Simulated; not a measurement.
## SbPt: 7 runs along one coordinate

System: SbPt (2 atoms in the cell).
Method: DFT r2SCAN, scalar-relativistic, plane waves, PAW, no spin polarisation.

The 7 runs differ only in the geometry, by an even scaling of the cell at fixed fractional positions. The structure was built on a prototype by a generator; it need not be a known phase.

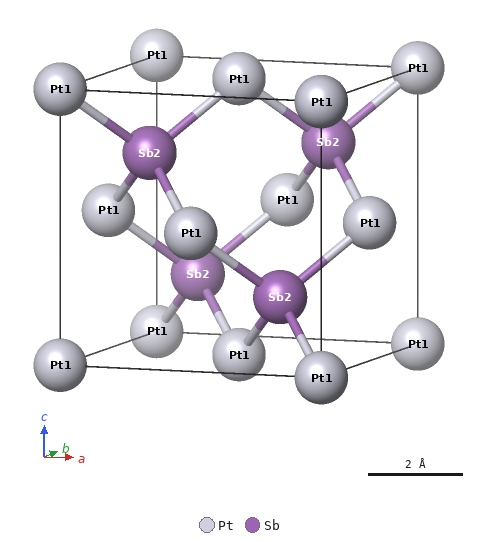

Figure 1. The structure of run 4 (ball-and-stick view of the cell 4 times as large as that of the calculation, set on its symmetry axes, seen slightly off an axis; atoms are numbered from 1 in the order of the input). An atom can appear more than once, as a periodic image.

### Input of run 4
```yaml
crystal:
  lattice:
    - [0.0, 2.9846566478, 2.9846566478]
    - [2.9846566478, 0.0, 2.9846566478]
    - [2.9846566478, 2.9846566478, 0.0]
  atoms:
    - { symbol: Pt, position: [0.0, 0.0, 0.0] }
    - { symbol: Sb, position: [0.25, 0.25, 0.25] }
basis:
  ecutwfc: 500
  ecutrho_ratio: 4
kpoints:
  mp_grid: { grid: [10, 10, 10] }
hamiltonian:
  xc: r2scan
scf:
  occupations: { method: gaussian, width: 0.05 }
output:
  forces: true
  stress: true
  eigenvalues: true
```

Command:
```bash
dft run input.yaml --threads 2 --pin off --max-ram 2662MiB --backend cpu --events-out ev --progress --plain --runs-dir out
```

Lattice vectors (Å) and fractional positions of run 4:
```
   0.000000    2.984657    2.984657
   2.984657    0.000000    2.984657
   2.984657    2.984657    0.000000
Pt  0.000000  0.000000  0.000000
Sb  0.250000  0.250000  0.250000
```

Run 5 differs from it as follows:
```diff
-    - [0.0, 2.9846566478, 2.9846566478]
-    - [2.9846566478, 0.0, 2.9846566478]
-    - [2.9846566478, 2.9846566478, 0.0]
+    - [0.0, 2.9941767282, 2.9941767282]
+    - [2.9941767282, 0.0, 2.9941767282]
+    - [2.9941767282, 2.9941767282, 0.0]
```

### Results, with one run withheld

| run | volume per atom (Å³) | free energy per atom, from the lowest run given (meV) | pressure (GPa) |
| --- | --- | --- | --- |
| 1 | 25.264 | 14.38 | 4.56 |
| 2 | 25.790 | 3.46 | 2.14 |
| 3 | 26.317 | 0.00 | 0.01 |
| 4 | 26.588 | 0.82 | −0.98 |
| 5 | 26.843 | ? | ? |
| 6 | 27.032 | 5.63 | −2.46 |
| 7 | 28.159 | 34.47 | −5.60 |

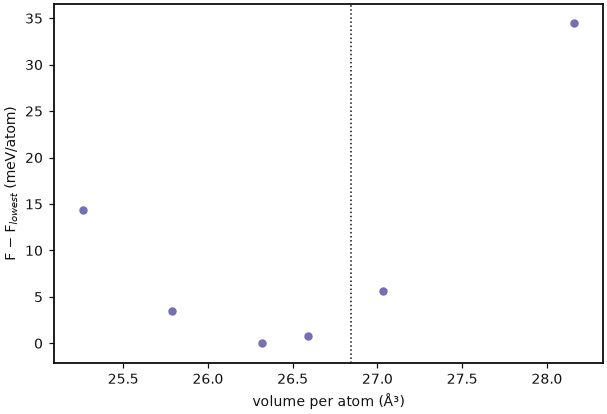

Figure 2. Free energy per atom of the runs given; the dotted line marks run 5.

Estimate the energy of run 5 from the others.

A cubic polynomial in V^(−2/3) (the Birch–Murnaghan form), fitted to the 6 runs given, misses them by at most 0.01 meV per atom. With x = V^(−2/3) − 0.11251 Å⁻², it reads F = 0.36074 − 1447.3 x + 1.4256e+06 x² + 9.3105e+06 x³ (meV per atom). At run 5 it gives 3.08 meV per atom, and the run itself gives 3.09. The slope of the fit gives a pressure −dF/dV of −1.85 GPa there, and the run prints −1.85 GPa. The fit has its minimum at 26.321 Å³ per atom, where V d²F/dV² gives 99.5 GPa: the bulk modulus at this level, since symmetry fixes the shape and the positions.

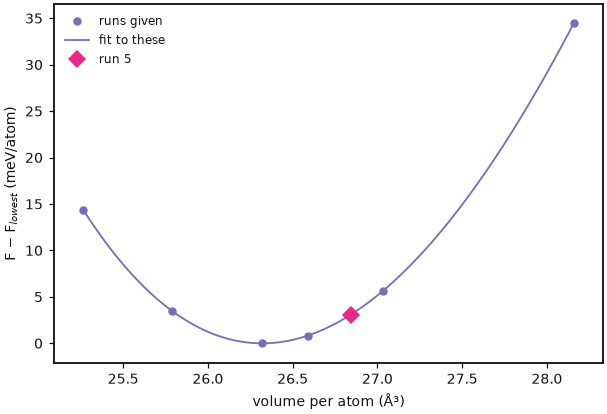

Figure 3. The fit and the withheld run.

### Output, shortened to warnings, some set-up lines, iterations and results (run 5)
```
Basis set: ecut = 500 eV, 1363 PW (Γ), exchange–correlation on 128×128×128 points (64 copies of the dense FFT grid, shifted against one another)
Symmetry: 24 space group operations
k-points: 47 of 1000 (time reversal used)
Initial density: superposition of atomic densities (neutral atoms: chi_scale 0, normalization atom), corrected by the library's trained network
[...]
SCF iter   1: F=—  HF=-19036.238571 eV  |F-HF|=—  |Δ(HF+E_count)|=         —  Δρ=7.75e-3  dr2=3.79e-2  dr2_τ=1.61e-2  ethr=1.77e-3  ⟨swp⟩=6.3  Hψ=4960  notcnv=0
SCF iter   2: F=—  HF=-19036.237416 eV  |F-HF|=—  |Δ(HF+E_count)|=   1.15e-3  Δρ=3.17e-3  dr2=4.18e-3  dr2_τ=2.86e-3  ethr=1.15e-4  ⟨swp⟩=2.0  Hψ=1830  notcnv=0  defer=30
SCF iter   3: F=—  HF=-19036.237300 eV  |F-HF|=—  |Δ(HF+E_count)|=   1.16e-4  Δρ=7.74e-4  dr2=4.16e-4  dr2_τ=3.68e-5  ethr=1.27e-5  ⟨swp⟩=2.0  Hψ=1860  notcnv=0  defer=30
SCF iter   4: F=—  HF=-19036.237250 eV  |F-HF|=—  |Δ(HF+E_count)|=   5.02e-5  Δρ=1.69e-4  dr2=2.83e-5  dr2_τ=3.17e-7  ethr=1.26e-6  ⟨swp⟩=2.3  Hψ=1210  notcnv=0  defer=30
SCF iter   5: F=—  HF=-19036.237257 eV  |F-HF|=—  |Δ(HF+E_count)|=   7.43e-6  Δρ=2.58e-5  dr2=2.49e-7  dr2_τ=4.79e-8  ethr=8.59e-8  ⟨swp⟩=2.0  Hψ=1219  notcnv=0  defer=30
SCF iter   6: F=-19036.237257 eV  HF=-19036.237257 eV  |F-HF|=9.51e-9  |Δ(HF+E_count)|=   8.40e-8  Δρ=4.79e-6  dr2=7.57e-9  dr2_τ=5.21e-10  ethr=3.03e-10  ⟨swp⟩=8.2  Hψ=4596  …
SCF 1 converged in 6 iterations: F = -19036.237257 eV  dr2 = 7.57e-9
SCF converged after 6 iterations
Free energy (F): -19036.237257 eV
Harris-Foulkes:  -19036.237257 eV  (|F-HF|=9.51e-9)
Internal energy: -19036.235508 eV  (E = F + TS)
E sigma→0 (E₀):  -19036.236382 eV
Entropy (-TS):   -0.001750 eV (-0.875 meV/atom)
Fermi energy:    11.002994 eV
--- Per-component energies (eV) ---
  E_band       = -526.696369
  E_kinetic    = 844.857753
  E_local      = -4162.295927  (includes V_loc(G=0)·N_el)
  E_nonlocal   = 567.137361
  E_hartree    = 1722.247656
  E_xc         = -376.747970
  E_vxc        = -440.021096  (∫ρ·V_xc dr)
  E_paw        = -14084.749611  (= ΣΔE_a)
  E_vpaw       = -809.838611  (= ΣTr[D̂ρ^β])
  E_aug_tail   = 0.000143  (compensation charges beyond the density's cutoff)
  E_vtau       = 28.970299  (kinetic-family band-sum trace: ∫τ·v_τ [+ j·A + Jᵃ·Aᵃ] dr)
  E_ewald      = -3546.959455
  E_core_change = 0.274543  (= ΣΔE_core)
  E_smearing   = -0.001750  (= −TS)
  E_closure    = -0.000000  (closes the sum)
  Σ components = -19036.237257   (vs F -19036.237257, Δ=0.00e0)
--- Forces (eV/Å), atoms counted from 1 ---
  atom   1  Pt    -0.00000000    -0.00000000    -0.00000000
  atom   2  Sb    -0.00000000    -0.00000000    -0.00000000
  max |Σ_I F_I| component: 3.70e-16 eV/Å
--- Stress (GPa, compression-positive) ---
       -1.850980       0.000000       0.000000
        0.000000      -1.850980      -0.000000
        0.000000      -0.000000      -1.850980
  P = ⅓ Tr σ = -1.8510 GPa (-18.510 kbar)
```

Notes: Spin–orbit coupling is left out, which matters for Pt.

Cost: 7 timed runs behind this (r2SCAN single point; inputs of 2 atoms) took 4.4 to 5.1 s of wall time each (median 4.9 s), on 2 threads of Arm Neoverse V2. The hosts were shared with other jobs. The program was a development build.
